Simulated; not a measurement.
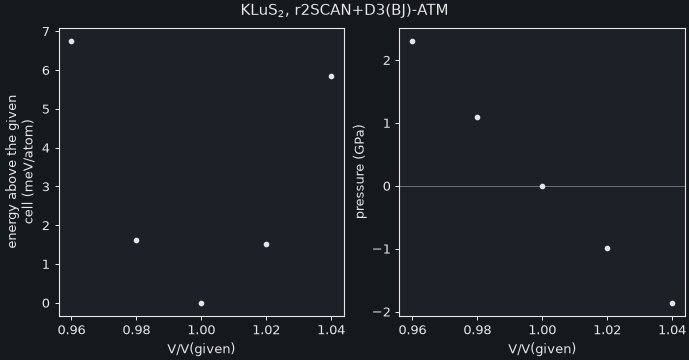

Calculation: plane-wave density functional theory, PAW datasets, Gaussian smearing 0.05 eV: equation of state, the given zero-pressure cell scaled in volume with shape and atoms relaxed (as far as symmetry leaves them free). Level: r2SCAN with D3(BJ)-ATM, no spin polarisation. The state reached is without moments.

```tsv
setting	value
exact exchange fraction	0
fraction rule	fixed
exchange screening	0 1/Å
wave cutoff	500 eV
k mesh	8×8×8
```

Cell as given: a = 7.608 Å, b = 7.608 Å, c = 7.608 Å, α = 29.96°, β = 29.96°, γ = 29.96°; 4 atoms.

Figure. Energy above the given cell and pressure against V/V(given) for KLuS₂, space group R-3m (No. 166) (cell built by us, not taken from a database).

V(given) is 24.32 Å³/atom.

The energy above the given cell is 6.76 meV/atom at V/V(given) 0.96 and 5.85 meV/atom at 1.04; the lowest computed point is at V/V(given) 1.00 (0.00 meV/atom), and no other minimum shows among the points. The pressure falls from 2.31 GPa at V/V(given) 0.96 to −1.86 GPa at 1.04, and changes sign near 1.00. The bulk modulus is 51.7 GPa. The bulk modulus pressure slope is 4.55. The gap on the k mesh is 2.66 eV.

Limits of the calculation: no spin-orbit coupling, which matters for these elements.

One of the inputs:
```
crystal:
  lattice:
    - [1.9663191806, 1.1352549082, 7.2644997077]
    - [-1.9663191806, 1.1352549082, 7.2644997077]
    - [0.0, -2.2705098164, 7.2644997077]
  atoms:
    - { symbol: K, position: [0.5, 0.5, 0.5] }
    - { symbol: Lu, position: [0.0, 0.0, 0.0] }
    - { symbol: S, position: [0.266722207, 0.266722207, 0.266722207] }
    - { symbol: S, position: [0.733277793, 0.733277793, 0.733277793] }
basis:
  ecutwfc: 500
  ecutrho_ratio: 4
kpoints:
  mp_grid: { grid: [8, 8, 8] }
hamiltonian:
  xc: r2scan
  dispersion: d3bjatm
scf:
  occupations: { method: gaussian, width: 0.05 }
output:
  forces: true
  stress: true
  eigenvalues: true
relax:
  f_tol: 0.01
  max_steps: 40
  cell: { stress_tol: 0.1, fix: [volume] }
```

Command:
```bash
dft run input.yaml --threads 4 --pin off --max-ram 6144MiB --backend cpu --events-out ev --progress --plain --runs-dir out
```

Timing: 5 of the runs behind this (inputs of 4 atoms) took 28 to 30 s of wall time each (median 29 s), on 4 threads of Arm Neoverse V1. The hosts were shared with other jobs. The program was a development build.
